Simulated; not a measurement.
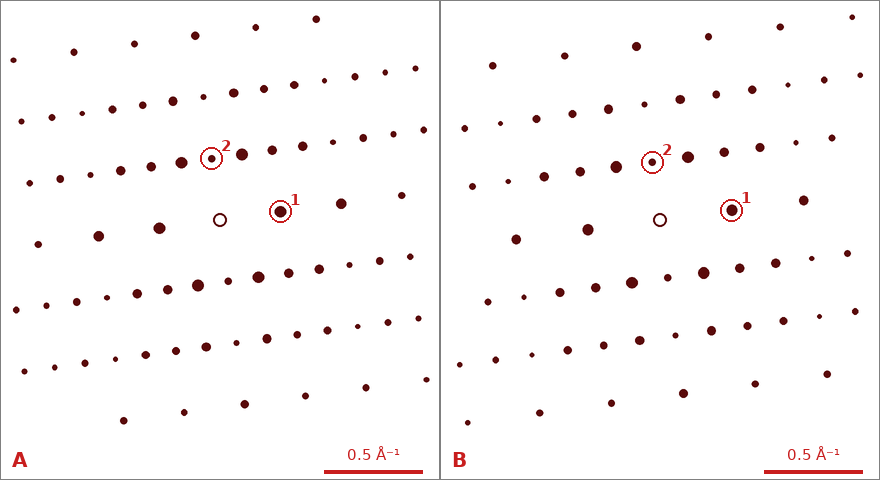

Kinematic electron diffraction patterns (300 kV, B = 0.5 Å², same scale) along [110] of the run's own cell, for the start and the end of one relaxation of PbO with the program, DFT PBE, scalar-relativistic, plane waves, PAW. k mesh 10×10×6. The start is a generated model structure, and the relaxation ends in the nearest stationary point of its symmetry, not necessarily the ground state. Spot 1 is 0 0 -2 and spot 2 is -1 1 0 in both.

Start structure:

```
Pb O
1.0
     3.84076    0.00000    0.00000
    -1.92038    3.32619    0.00000
     0.00000    0.00000    5.35307
Pb O
2 2
Direct
  0.33333 0.66667 0.25000
  0.66667 0.33333 0.75000
  0.00000 0.00000 0.00000
  0.00000 0.00000 0.50000
```

Question: Which pattern belongs to the start structure, and which to the relaxed one?

Answer: B is the start: its cell gives d(1) = 2.677 Å, d(2) = 3.326 Å and an angle of 90.0°. A is the relaxed structure, with d(1) = 3.176 Å (+18.7 %), d(2) = 3.133 Å (-5.8 %) and 90.0°.

Question: Summarise the relaxation behind the change.

Answer: The volume changed by +5.3 % to 18.00 Å³ an atom; the fractional coordinates hardly changed; the space group stayed P6_3/mmc (No. 194); the free energy fell by 220 meV an atom. Relaxed cell: a = 3.618 Å, b = 3.618 Å, c = 6.352 Å, α = 90.00°, β = 90.00°, γ = 120.00°.

Run time: the PBE cell relaxation behind this (4 atoms in its input) took 31 s (wall time) on 2 threads of Arm Neoverse V2, with a peak memory of 0.39 GiB. Command: `dft run input.yaml --threads 2 --pin off --max-ram 2662MiB --backend cpu --events-out ev --progress --plain --runs-dir out`. The host was shared, and the program was a development build.
